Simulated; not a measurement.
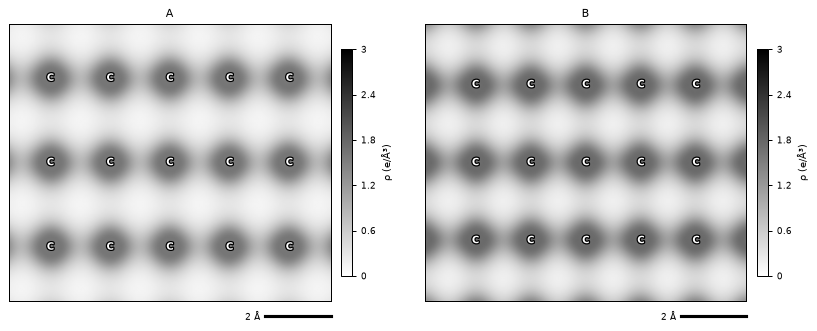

C. The valence pseudo-density of two cells that differ in size, on the (101) plane of each (indices in the axes of the calculation cell), at one length scale and on one colour scale; one has 4.8 and the other 6.1 Å³ an atom.

Method: DFT, PBEsol, plane waves (420 eV) with PAW, scalar-relativistic.

Core electrons are frozen (PAW), and the valence fields are smoothed inside the atomic spheres.

> Which is the denser cell? Describe the effect of the change.

Panel B is the smaller cell, by 21 % in volume. From the larger cell to the smaller, the shortest C–C contact goes from 1.82 to 1.68 Å, and the density at its midpoint from 0.85 to 1.1 e/Å³; the pressure goes from −29 to 60 GPa.

Of two timed runs behind this (PBEsol equation of state), the shorter took 1.2 s of wall time and the longer 1.3 s, on 2 threads of Arm Neoverse N1. The hosts were shared with other jobs. The program was a development build.
